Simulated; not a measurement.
Zr12H: several calculations on one system

## 1. Relaxation

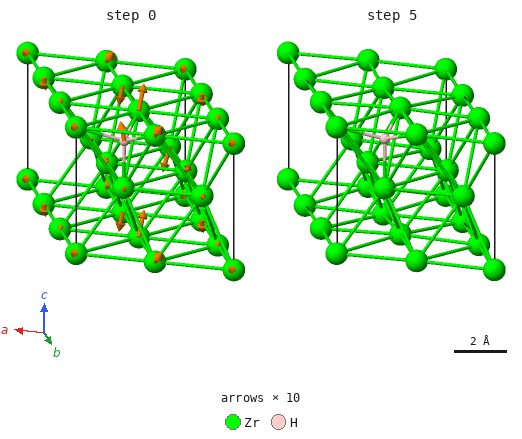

The structure of a defect cell of composition Zr12H before (left) and after (right) a relaxation, at one scale. The orange arrows give the displacements, magnified 10 times.

A ball-and-stick model of the cell of the calculation, seen from a free direction.

It is an interstitial H in hcp Zr. The run was meant to prepare an end point of a later path (interstitial hop) calculation, from a guessed geometry; whether the relaxed structure still is that end point isn't judged here.

These are results of an electronic-structure code, DFT PBE, scalar-relativistic, plane waves, PAW, not measurements. Settings: plane-wave cutoff 420 eV; k-point mesh 3 × 2 × 3; occupations gaussian; smearing width 0.05 eV; no spin polarisation; atoms relaxed in a fixed cell; force threshold 0.03 eV/Å; at most 60 steps.

Summarise the run.

After 3 accepted moves (5 points after the start) the energy has fallen by 99.9 meV per cell of the calculation. Largest force component: 1.1 eV/Å at the start, 0.027 eV/Å at the end. The line search rejected the trial steps at points 1, 4 of the run, counted from 0. The atom that moves furthest is a Zr atom (0.11 Å along [−1 −1 3]). By element the largest moves are Zr 0.11 Å, H 0.08 Å. The cell stays as it was. Some distances before and after: Zr–Zr 3.177 → 3.300 Å, H–Zr 1.910 → 2.005 Å, Zr–Zr 3.177 → 3.083 Å, Zr–Zr 3.230 → 3.322 Å. Bond angles that change, for instance: Zr–H–Zr 108.5° → 110.8°, Zr–H–Zr 110.4° → 108.4°. The run took 19 s on 4 threads of Intel(R) Xeon(R) Platinum 8488C (Sapphire Rapids) (shared host), peak memory 0.9 GiB.

Limits of the set-up: the k-point mesh may be coarse for a cell with partly filled bands; the periodic images lie only 5.1 Å apart, so the values are limited by the cell's size.

## 2. Relaxation

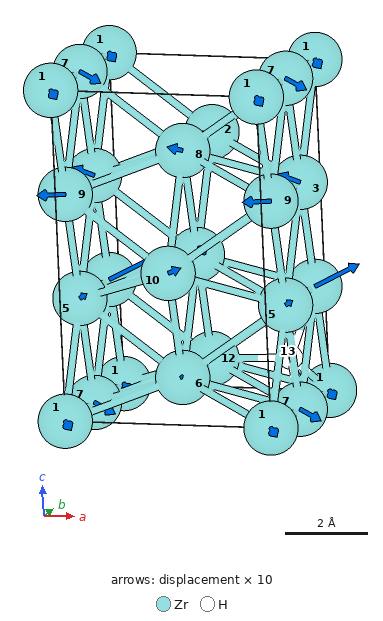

A relaxation of a defect cell of composition Zr$_{12}$H. The starting structure is drawn; blue arrows show the displacements, 10 times their true length.

Style: ball-and-stick. Shown: the cell of the calculation, reduced to other axes, slightly off an axis. Lengths and directions refer to the drawn axes.

It is an interstitial H in hcp Zr. The run was meant to prepare an end point of a later path (interstitial hop) calculation, from a guessed geometry; whether the relaxed structure still is that end point isn't judged here.

The calculation used DFT PBE, scalar-relativistic, plane waves, PAW. Settings: plane-wave cutoff 420 eV; k-point mesh 3 × 2 × 3; occupations gaussian; smearing width 0.05 eV; no spin polarisation; atoms relaxed in a fixed cell; force threshold 0.03 eV/Å; at most 60 steps.

What happened in the run?

Answer. The atom that moves furthest is a Zr atom (0.13 Å along [3 0 1]). By element the largest moves are Zr 0.13 Å, H 0.10 Å. The lattice vectors keep their values. Near-neighbour distances that change, for instance: H–Zr 1.888 → 2.021 Å, Zr–Zr 3.177 → 3.311 Å, Zr–Zr 3.177 → 3.076 Å, Zr–Zr 3.177 → 3.271 Å. Among the angles between lasting bonds that change: Zr–H–Zr 104.8° → 108.3°, Zr–H–Zr 114.3° → 111.1°, Zr–H–Zr 107.3° → 109.7°. Over 4 accepted moves (6 points after the start) the energy falls by 0.118 eV per cell of the calculation. Largest force component: 0.9 eV/Å at the start, 0.017 eV/Å at the end. The line search rejected the trial steps at points 1, 3 of the run, counted from 0. Cost: 28 s on 4 threads of Intel(R) Xeon(R) Platinum 8488C (Sapphire Rapids), with other jobs on the host, peak memory 1 GiB.

Limits of the set-up: the k-point mesh may be coarse for a cell with partly filled bands; the periodic images lie only 5.1 Å apart, so the values are limited by the cell's size.

## 3. Path

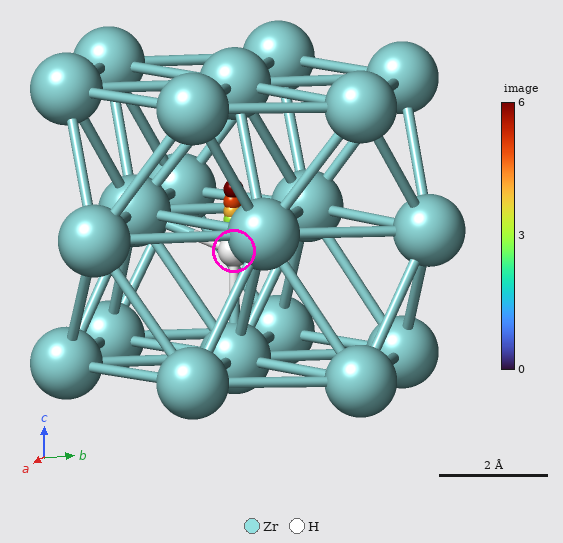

A search for the minimum-energy path of Zr with an interstitial H (13 atoms in the cell) by the nudged elastic band. Images are numbered from 0 (start) to 6 (end). The start is drawn whole; smaller spheres mark the moving atoms (H) in the later images, joined by lines and coloured by the number of the image. A ball-and-stick model of the atoms within 4.8 Å of the middle of the path, seen slightly off an axis. The moving atom is ringed, with any periodic copies. Bonds to atoms that aren't drawn are left out.

The calculation used an electronic-structure code, DFT PBE, scalar-relativistic, plane waves, PAW.

Input file:
```yaml
crystal:
  lattice:
    - [6.46, 0.0, 0.0]
    - [-4.845, 8.391786, 0.0]
    - [0.0, 0.0, 5.14539]
  atoms:
    - { symbol: Zr, position: [0.004489, 0.00383915, 0.00270397] }
    - { symbol: Zr, position: [0.17223417, 0.22548574, 0.48050531] }
    - { symbol: Zr, position: [-0.00175593, 0.33157606, -0.01089436] }
    - { symbol: Zr, position: [0.16281044, 0.55234024, 0.50413182] }
    - { symbol: Zr, position: [-0.00095942, 0.66623037, 0.00345101] }
    - { symbol: Zr, position: [0.16575819, 0.89031854, 0.49877133] }
    - { symbol: Zr, position: [0.49673979, 0.0036205, 0.00997817] }
    - { symbol: Zr, position: [0.66681508, 0.2219635, 0.49146374] }
    - { symbol: Zr, position: [0.50292749, 0.33485917, -0.0151295] }
    - { symbol: Zr, position: [0.66865914, 0.55466331, 0.50435786] }
    - { symbol: Zr, position: [0.49469254, 0.66017041, 0.01879115] }
    - { symbol: Zr, position: [0.66501028, 0.88858711, 0.49662836] }
    - { symbol: H, position: [0.66247875, 0.88673211, 0.88637734] }
basis:
  ecutwfc: 420.0
kpoints:
  mp_grid: { grid: [3, 2, 3] }
hamiltonian:
  xc: pbe
scf:
  occupations: { method: gaussian, width: 0.05 }
  lower_state_search: "off"
neb:
  images: 5
  f_tol: 0.05
  initial_path: linear
  max_iterations: 80
  spring: { min: 2.0, max: 10.0 }
  final_atoms:
    - { symbol: Zr, position: [0.00656006, 0.00329423, -0.00196505] }
    - { symbol: Zr, position: [0.1734367, 0.22500364, 0.52100747] }
    - { symbol: Zr, position: [-0.0008041, 0.33109513, 0.01155902] }
    - { symbol: Zr, position: [0.16226433, 0.55221585, 0.49427268] }
    - { symbol: Zr, position: [-0.00124814, 0.66507482, -0.00375825] }
    - { symbol: Zr, position: [0.16580268, 0.88849899, 0.50161144] }
    - { symbol: Zr, position: [0.4981228, 0.00287612, -0.01168362] }
    - { symbol: Zr, position: [0.66623268, 0.22132712, 0.50820689] }
    - { symbol: Zr, position: [0.50360707, 0.33432442, 0.01515266] }
    - { symbol: Zr, position: [0.66826289, 0.55410029, 0.49422556] }
    - { symbol: Zr, position: [0.49476345, 0.65956124, -0.02191378] }
    - { symbol: Zr, position: [0.66749602, 0.88901421, 0.50153825] }
    - { symbol: H, position: [0.66380495, 0.88608904, 1.11159033] }
  order_check: true
```

Launched with:
```bash
dft run input.yaml --threads 4 --pin off --max-ram 10240MiB --backend cpu --events-out ev --progress --plain --runs-dir out
```

Question: Describe the path and its energy.

Answer: The H atom travels furthest, 1.16 Å from end to end, along +c, on a straight line. At the highest image its nearest neighbour (Zr) is 1.95 Å away, against 2.01 Å at the start, and the surrounding atoms stand up to 0.10 Å off the mean of their end positions. The two ends have nearly the same energy, and the highest point, image 3, lies 0.188 eV above the start. The band converged in 8 iterations. The largest component of the band force went from 0.66 to 0.04 eV/Å. The climbing image converged on the top of the path. A check of its curvatures didn't confirm a first-order saddle.

Limits of the set-up: the k-point mesh may be coarse for a cell with partly filled bands; the periodic images lie only 5.1 Å apart, so the values are limited by the cell's size.
